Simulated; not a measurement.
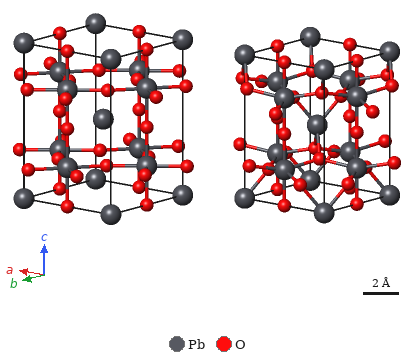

Two geometries of a crystal of PbO2 (a generated structure, set up in I-42m) (coarse preliminary run), drawn at one scale. One is the start of a relaxation, the other its converged end. Style: ball-and-stick. Shown: the conventional cell (2 times the calculation's cell), from a free direction. Lengths and directions refer to the drawn axes.

Theory: DFT PBE, scalar-relativistic, plane waves, PAW. Set-up: plane-wave cutoff 420 eV; k-point mesh 4 × 4 × 4; occupations gaussian; smearing width 0.1 eV; no spin polarisation; cell and atoms relaxed; force threshold 0.04 eV/Å; at most 70 steps.

**Which one is relaxed?**

The right one is the relaxed one. After 7 accepted moves (9 points after the start) the energy has fallen by 387 meV per atom. Largest force component: 0.34 eV/Å at the start, 0.012 eV/Å at the end. The pressure goes from −10.72 to 0.07 GPa. The SCF was repeated twice at an unchanged geometry on a basis and grid sized afresh for the cell, which shifted the energy by 3.8 meV per atom at most. The largest moves relative to the cell, 0.60 Å, are those of O atoms. Pb stays in place. Cell: a = b 6.478 → 5.916 Å (−8.7 %), c 9.161 → 8.446 Å (−7.8 %). Volume −23.1 %. Among the contacts that change: O–Pb 3.019 → 2.174 Å, O–Pb 2.290 → 2.112 Å, O–Pb 2.313 → 2.251 Å. New near contacts form: O–Pb (3.02 → 2.17 Å). Among the angles between lasting bonds that change: Pb–O–Pb 164.0° → 136.6°, O–Pb–O 180.0° → 157.8°, O–Pb–O 90.0° → 101.1°. The space group stays I-42m (No. 121).

Timing: the PBE cell relaxation behind this (9 atoms in its input) took 86 s on one thread of Intel Xeon Platinum 8375C (Ice Lake), with a peak memory of 0.49 GiB. Launch command: `dft run input.yaml --threads 1 --pin off --max-ram 2560MiB --backend cpu --events-out ev --progress --plain --runs-dir out`. The host was shared, and the program was a development build.
